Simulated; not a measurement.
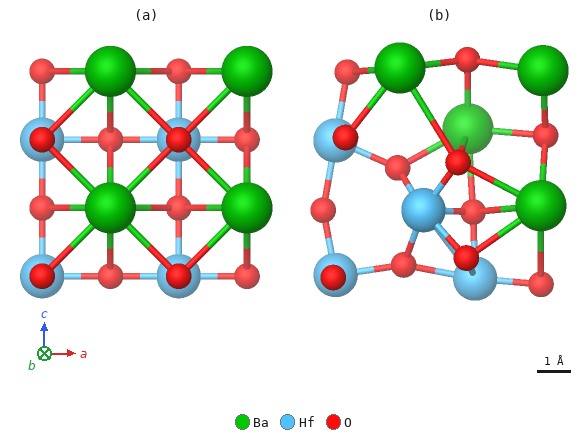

Left: perfect BaHfO3. Right: the same region with a pair of point defects, after relaxing the atoms in a supercell of 40 sites. Style: ball-and-stick. Shown: the atoms within 5.3 Å of one point, in a slice 5.0 Å thick across the line of sight, along the b axis.

Level of theory: DFT, PBEsol, PAW, plane waves. Settings: plane-wave cutoff 420 eV; k-point mesh 1 × 1 × 1; mesh shifted by (0.25, 0.25, 0.25); no spin polarisation. Fermi-Dirac smearing of 0.01 eV. The axes drawn are those of the host's conventional cell.

What kind of defect was made?

Answer. A hafnium atom is replaced by barium and a barium atom is replaced by hafnium, the two sites 3.6 Å apart.

The charge state of the cell is 0.

How does the lattice respond?

Answer. In the host the Hf atom has 6 O at 2.08 Å; the Ba atom ends with 6 O at 2.32 to 2.60 Å. In the host the Ba atom has 12 O at 2.94 Å; the Hf atom ends with 5 O at 1.97 to 2.17 Å. Of the host's atoms, an oxygen atom moves furthest from its site, by 0.93 Å. The Ba atom itself moves 0.37 Å from where it was put. The Hf atom itself moves 0.92 Å from where it was put.

Limits of the set-up: the periodic images lie only 8.3 Å apart, so the values are limited by the cell's size.

Timing: the PBEsol relaxation behind this (40 atoms in its input) took 75 s (wall time) on 8 threads of Intel Xeon 6975P-C. The command was `dft run in.yaml --threads 8 --pin off --max-ram 13300MiB --runs-dir r --events-out ev --progress --plain`. The machine was shared with other jobs. The program was a development build.
